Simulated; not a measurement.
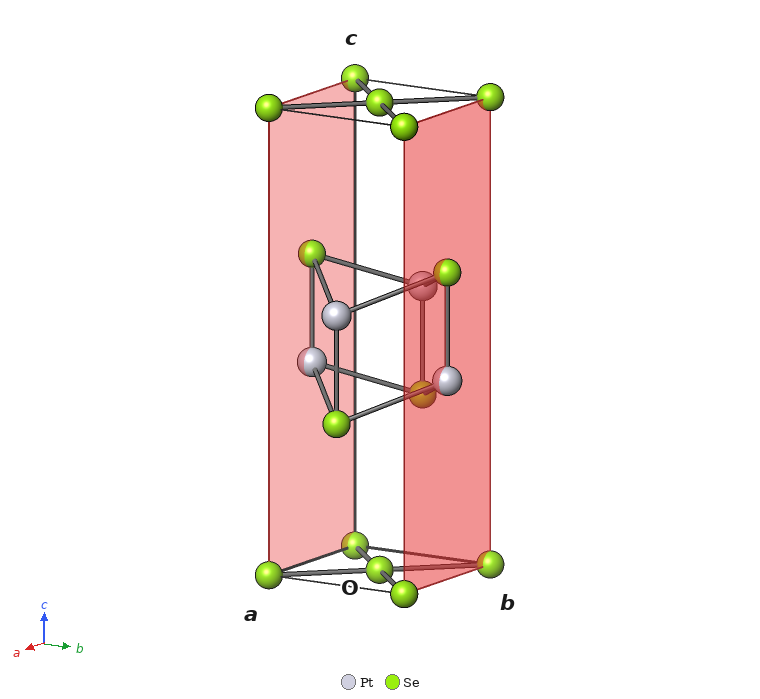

Crystal: PtSe₂, the end point of a relaxation with DFT PBE, scalar-relativistic, plane waves, PAW; the starting structure was generated, so it need not be a known form of this composition. Every member of one family of equally spaced planes, hx + ky + lz = a whole number, that cuts the unit cell is shaded (one member passes through the origin O). Symmetry computed with spglib at a tolerance of 0.002 Å; standard conventional cell.

a = 3.605 Å, b = 3.605 Å, c = 10.769 Å, α = 90.00°, β = 90.00°, γ = 90.00°.

**Index the planes.**

(0 1 0); the opposite sign names the same planes. The member next to the origin meets the axes a never, b at 1, c never.

**What is the spacing?**

d = 3.605 Å.

**Which atoms of the cell lie in these planes (within 0.03 Å)?**

1 of the 2 Pt, 2 of the 4 Se.

**The space group is P4/nmm (No. 129, origin choice 1). How many reflections hkl are equivalent to this one (itself included), and does it occur?**

4 reflections are equivalent in the Laue class 4/mmm. The reflection is systematically absent, by a glide plane.

Time and hardware: the PBE cell relaxation behind this (6 atoms in its input) needed 6.2 min on one thread (processor not recorded). Launch command: `dft run input.yaml --threads 1 --pin off --max-ram 2560MiB --backend cpu --events-out ev --progress --plain --runs-dir out`. The program was a development build.
